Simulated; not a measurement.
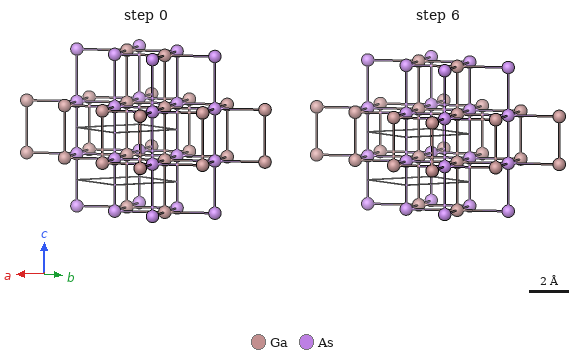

The structure of crystalline GaAs (a generated structure, set up in P4/mmm) before (left) and after (right) a relaxation, at one scale.

The picture is a ball-and-stick view of the cell of the calculation, repeated 1 × 2 × 2 with one cell outlined, seen from a free direction.

The run lets cell and atoms move.

Method: Kohn-Sham DFT of a periodic cell, PBEsol0, built-in PAW.

The input:
```yaml
crystal:
  lattice:
    - [3.81014, 0.0, 0.0]
    - [0.0, 3.81014, 0.0]
    - [0.0, 0.0, 2.73891]
  atoms:
    - { symbol: Ga, position: [0.5, 0.5, 0.5] }
    - { symbol: As, position: [0.0, 0.0, 0.5] }
hamiltonian:
  xc: { exchange: pbesol, correlation: pbesol, exx: { coeff: 0.25 } }
  pseudopotentials: { kind: paw }
kpoints:
  mp_grid: { grid: [4, 4, 5] }
scf:
  occupations: { method: fermi_dirac, width: 0.05 }
output:
  forces: true
  stress: true
  eigenvalues: true
relax:
  f_tol: 0.01
  max_steps: 40
  cell: { stress_tol: 0.05 }
```

### Describe what moved and what it gained.

The energy falls by 109 meV per atom in 5 accepted moves (6 points after the start). All forces vanish by symmetry, so only the cell relaxes. Pressure: −3.16 GPa at the start and 0.01 GPa at the end. The SCF was repeated once at an unchanged geometry on a basis and grid sized afresh for the cell, which shifted the energy by 0.4 meV per atom at most. The atoms keep their places relative to the cell (all moves are under 0.005 Å). Cell: a = b 3.810 → 3.879 Å (+1.8 %), c 2.739 → 2.512 Å (−8.3 %). Volume −4.9 %. Near-neighbour distances that change, for instance: As–As 2.739 → 2.512 Å, Ga–Ga 2.739 → 2.512 Å, As–Ga 2.694 → 2.743 Å. The space group stays P4/mmm (No. 123).

Limits of the set-up: the k-point mesh may be coarse for a cell with partly filled bands.

The PBEsol0 cell relaxation behind this (2 atoms in its input) took 72 s on one NVIDIA H100 GPU, with 2 threads of AMD EPYC 7R13 (Zen 3). The host was shared, and the program was a development build.
